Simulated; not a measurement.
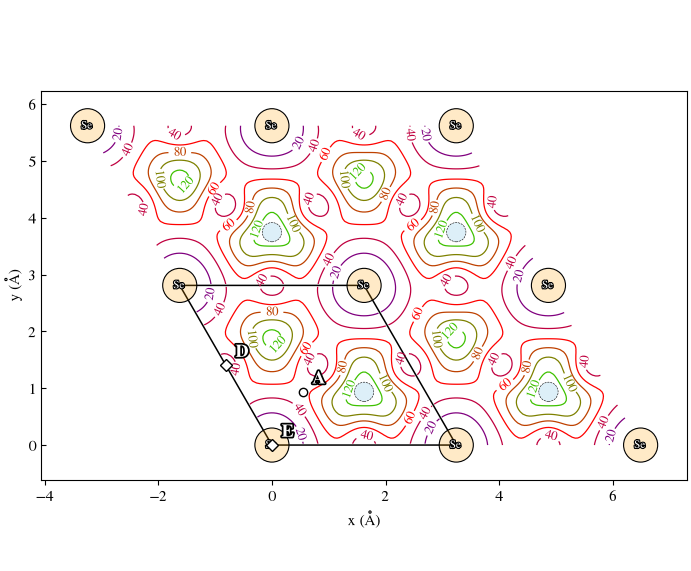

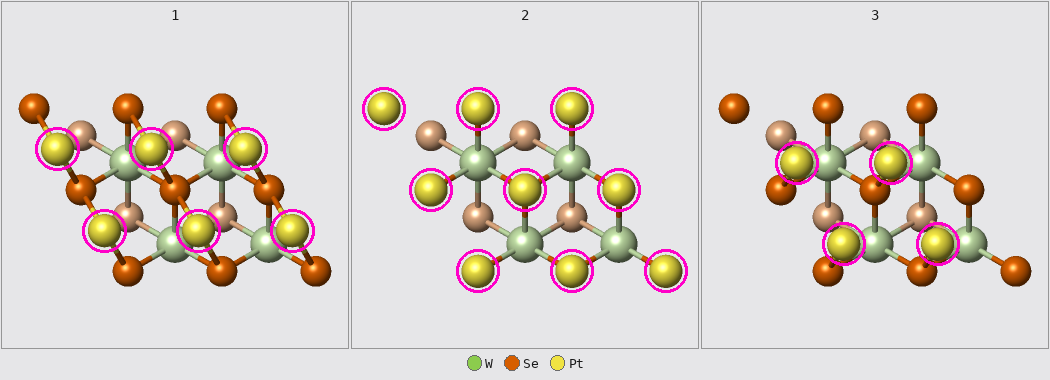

Pt on a two-dimensional sheet of WSe₂ of the 1T type (3 atoms of substrate and one adsorbate in a 1 × 1 cell). Pt is moved over the surface cell; relaxed at each place: the height of the adsorbate's atoms; substrate rigid; the origin of the map has the adsorbate above Se2. Places are given modulo a cell vector. The map is drawn in real space over the plane of the surface. The scan uses a 6 × 6 grid; 10 points were computed and 26 follow by symmetry. All energies are given in meV relative to the lowest grid point. With one adsorbate in each 1 × 1 cell, its nearest image is 3.2 Å away, so neighbouring adsorbates interact. Level of theory: DFT PBE+D3(BJ), scalar-relativistic, plane waves, PAW. Settings: cutoff 420 eV, k-mesh 9×9×1, gaussian smearing 0.1 eV, spin-polarised.

Drawn: contour lines labelled in meV, labelled circles for the atoms of the top layer and small ones for the second layer, the outline of one cell of the 2 × 2 shown, lettered points. Between grid points the surface is interpolated. The numbered pictures are the structures at these points, in random order. Rings mark the moved atoms.

**Which structure belongs to which point?**

A is structure 3: (2/6, 2/6) of the cell vectors [nearest 1 Se at 2.40 Å], 55 meV; D is structure 1: a bridge site between two Se atoms, (0/6, 3/6) of the cell vectors, 31 meV; E is structure 2: the top site over a surface Se atom, (0/6, 0/6) of the cell vectors, 0 meV.

PAW datasets: the set soft_1.

Time and hardware: the run behind this (4 atoms in its input) took 24 min on 2 threads of Arm Neoverse N1. Command: `dft run input.yaml --threads 2 --pin off --max-ram 6144MiB --backend cpu --events-out ev --progress --plain --runs-dir out`. The host was shared, so the time is rough. The program was a development build.
